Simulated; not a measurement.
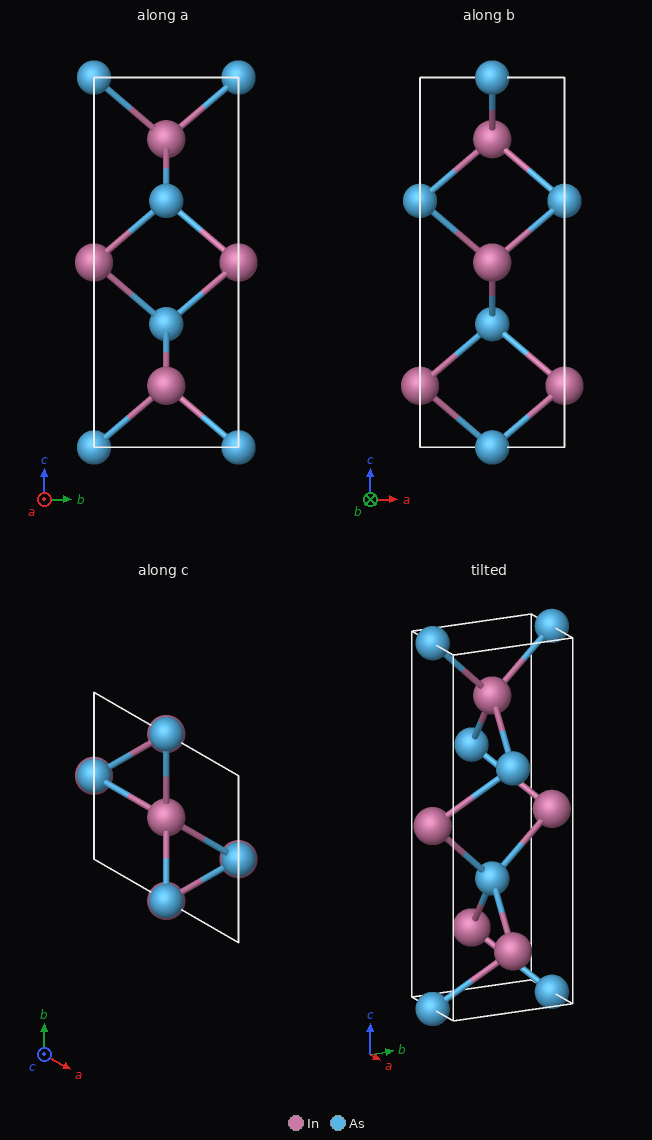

Shown here is a ball-and-stick view of the crystal, taken along the a axis, along the b axis, along the c axis and slightly off an axis. The frame is the conventional unit cell; atoms at its boundary are shown with their periodic copies.

Lattice parameters: a = 4.362 Å, b = 4.362 Å, c = 9.669 Å, α = 90.00°, β = 90.00°, γ = 120.00°.

### Give the structure in the form of a table of Wyckoff sites.

Space group P6_222 (No. 180).
```csv
atom,site,x,y,z
In,3d,0.0000,0.5000,0.1667
As,3c,0.5000,0.5000,0.3333
```

The initial geometry was a structure type filled with these elements by a generator (whether the compound takes this form wasn't checked). The structure drawn was relaxed with DFT PBE, scalar-relativistic, plane waves, PAW.

Run time: the PBE cell relaxation behind this (6 atoms in its input) needed 2.9 min (wall time) on one thread of Arm Neoverse V2, with a peak memory of 0.59 GiB. The host was shared with other jobs. The program was a development build.
